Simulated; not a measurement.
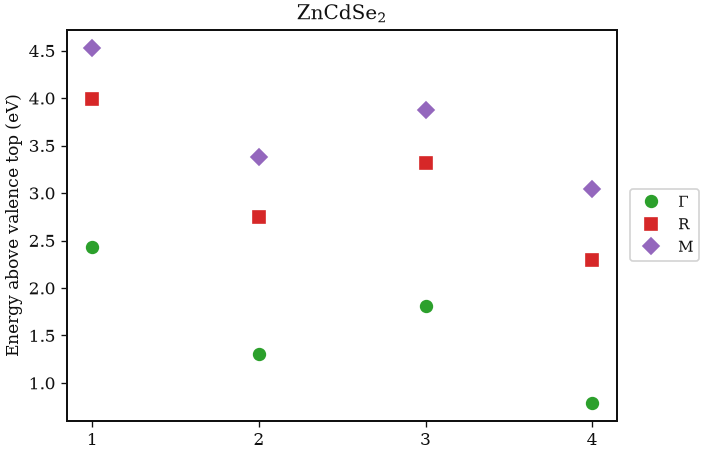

Lowest conduction level at each named k point, counted from the valence-band top at Γ, by several methods on one cell of ZnCdSe₂ (ordered alloy on zincblende lattice), space group P-4m2 (No. 115), 4 atoms in the cell, relaxed with r2SCAN; a = 4.151 Å, c = 5.955 Å (tetragonal axes). All runs are without spin-orbit coupling and carry no moments.

Which column is which method? They are PBE, r2SCAN, PBE0 and HSE06.

Answer. 1 is PBE0; 2 is r2SCAN; 3 is HSE06; 4 is PBE.

| method | program | Γ (eV) | R (eV) | M (eV) |
| --- | --- | --- | --- | --- |
| PBE | unnamed code | 0.79 | 2.29 | 3.04 |
| r2SCAN | unnamed code | 1.30 | 2.75 | 3.38 |
| HSE06 | unnamed code | 1.81 | 3.32 | 3.87 |
| PBE0 | unnamed code | 2.43 | 3.99 | 4.53 |

Does PBE0 shift these levels rigidly from PBE?

Answer. The shifts are +1.64 eV at Γ, +1.70 eV at R and +1.49 eV at M, and at points that aren't plotted +1.78 eV (Z), +1.82 eV (X) and +1.91 eV (A): over the named points that both runs hold, a spread of 0.42 eV on a mean of 1.72 eV, so one shift describes them only roughly.

Settings. PBE: built-in PAW set, 6×6×4 k mesh, 420 eV cutoff, Fermi-Dirac smearing of 0.02 eV. r2SCAN: built-in PAW set, 6×6×4 k mesh, 500 eV cutoff, fixed occupations. HSE06: built-in PAW set, 4×4×4 k mesh, 420 eV cutoff, fixed occupations. PBE0: built-in PAW set, 4×4×4 k mesh, 420 eV cutoff, fixed occupations.

Spin-orbit coupling is left out, which matters for Se. The cell was built by a generator and needn't be a form met in nature. r2SCAN, HSE06 and PBE0: the PAW data sets were made with another functional. LDA, GGA and most meta-GGA functionals understate gaps. HSE06 and PBE0: the k mesh is thin for exact exchange.

Wall-clock times with 4 atoms in the input: PBE band structure, 23 s; r2SCAN single point, 31 s; PBE0 single point, 4 min; HSE06 single point, 4 min. They ran on 2 threads (processor not recorded). Launch command: `dft run input.yaml --threads 2 --pin off --max-ram 2211MiB --backend cpu --events-out ev --progress --plain --runs-dir out`. The times give a sense of scale, and aren't a controlled comparison. The program was a development build.
